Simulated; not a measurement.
```
CELL_PARAMETERS angstrom
3.67700 0.00000 0.00000
0.00000 6.21700 0.00000
0.00000 0.00000 7.63812
ATOMIC_POSITIONS crystal
Ta 0.50000 0.50000 0.50000
Ta 0.50000 0.50000 0.00000
Ta 0.00000 0.00000 0.50000
Ta 0.00000 0.00000 0.00000
O 0.99884 0.67786 0.50000
O 0.00116 0.32214 0.50000
O 0.00116 0.67786 0.00000
O 0.99884 0.32214 0.00000
O 0.50000 0.50000 0.75000
O 0.50000 0.50000 0.25000
O 0.50000 0.00000 0.50000
O 0.50000 0.00000 0.00000
O 0.00000 0.00000 0.75000
O 0.00000 0.00000 0.25000
```

Space group Pmmm (the run itself found Pccm); computed pressure about 15 GPa in this cell.

All numbers below come from DFT, PBE, plane-wave PAW, default files, scalar-relativistic, frozen cores.

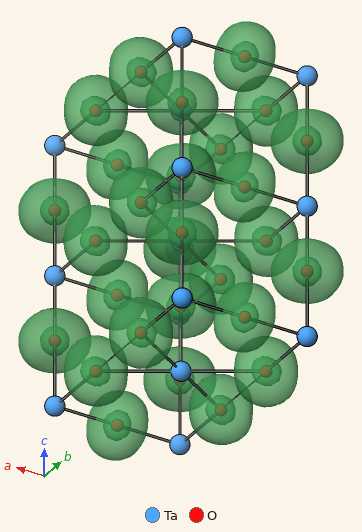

Ta$_{2}$O$_{5}$. Isosurface of the electron localisation function at 0.7 (green), seen at an oblique angle. Only the valence region is drawn (cores and ρ < 0.01 e/Å³ removed). Sticks mark near contacts.

Core electrons are frozen (PAW), and the valence fields are smoothed inside the atomic spheres.

> What do the ELF domains correspond to?

The surface consists of ten regions wrapped around O (the valence shell of each), counted in one cell of 14 atoms. Regions shared between cells count once. Along the contacts the grid gives the following. Ta–O (1.84 Å): the ELF peaks at about 0.85 in the valence shell of O, 0.5 Å from its nucleus, and drops to about 0.25 between the two atoms; no localised pair shows between them. Ta–O (1.91 Å): the ELF peaks at about 0.85 in the valence shell of O, 0.5 Å from its nucleus, and drops to about 0.25 between the two atoms (no localised pair shows between them).

Cost: the run behind this (14 atoms in its input) needed 3.5 s on 4 threads of AMD EPYC 9R45 (Zen 5), with a peak memory of 0.76 GiB. Launch command: `dft run input.yaml --threads 4 --pin off --max-ram 8192MiB --backend cpu --events-out ev --progress --plain --runs-dir out`. The host was shared, and the program was a development build.
